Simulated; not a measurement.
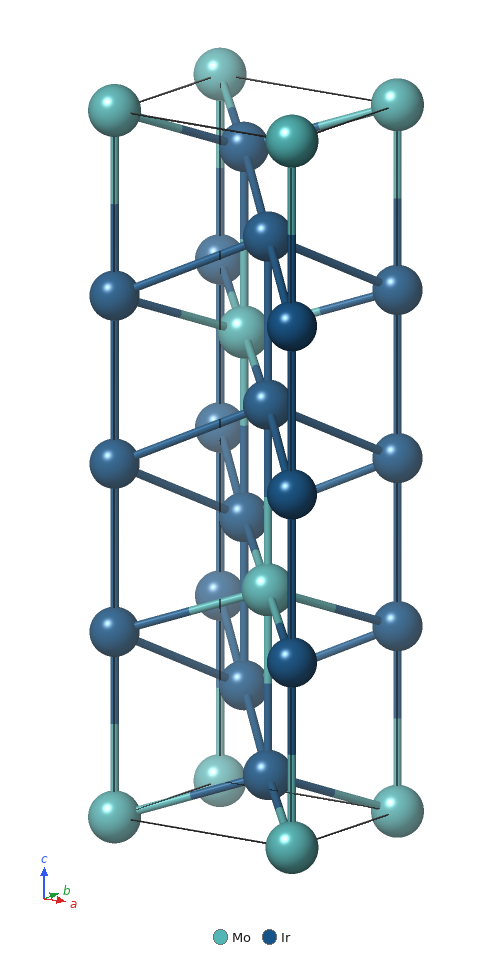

Ball-and-stick representation of a periodic structure, projected slightly off an axis. Atoms at the boundary of the conventional unit cell (the box) are drawn once for each face, edge or corner they touch. Cell: a = 4.39 Å, b = 4.39 Å, c = 10.95 Å, α = 90.00°, β = 90.00°, γ = 120.00°.

The initial geometry was a random cell made by a generator, so it need not be a real form of the compound. Earlier steps of the study may have refined or changed the cell and positions. A calculation with the program used it as input.

**State composition, symmetry and coordination.**

The formula is MoIr3. Its lattice is rhombohedral (trigonal R), its space group R-3m (No. 166). Content of the cell: 3 Mo, 9 Ir (Z = 3). The numbers of neighbours within bonding distance are Mo 8 and Ir 8. Not all metal-metal contacts are counted.

Computational set-up: DFT PBE, scalar-relativistic, plane waves, PAW, E_cut = 420 eV, k-points about 0.15 Å⁻¹ apart, Gaussian smearing of 0.1 eV, no spin polarisation.

**Is the electronic structure metallic or gapped?**

A metal: bands cross the Fermi level.

**State the Bader charges by element.**

Mo +1.07 e; Ir -0.40 to -0.27 e.

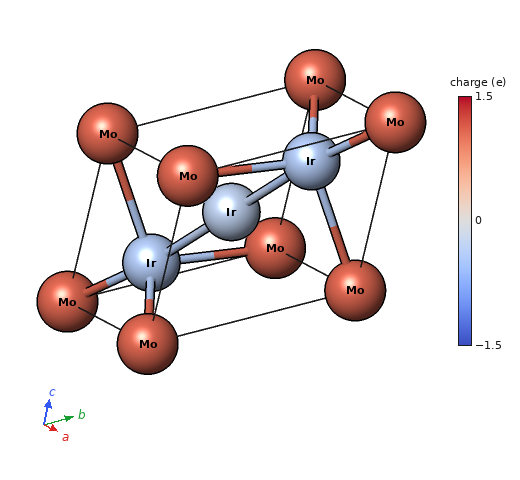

The atoms coloured by those charges. The run's cell of 4 atoms is drawn in a reduced setting, so axes and origin can differ from the first picture.

**Are forces and stress small enough to call this relaxed?**

Yes. All forces vanish to within 0.01 eV/Å. The pressure is 0.0 GPa, close to zero.

Cost: the PBE single point behind this (4 atoms in its input) needed 2.1 min on one thread of Intel Xeon Platinum 8259CL (Skylake/Cascade Lake), with a peak memory of 0.84 GiB. The command was `dft run input.yaml --threads 1 --pin off --max-ram 2560MiB --backend cpu --events-out ev --progress --plain --runs-dir out`. The host was shared, so the time is rough. The program was a development build.
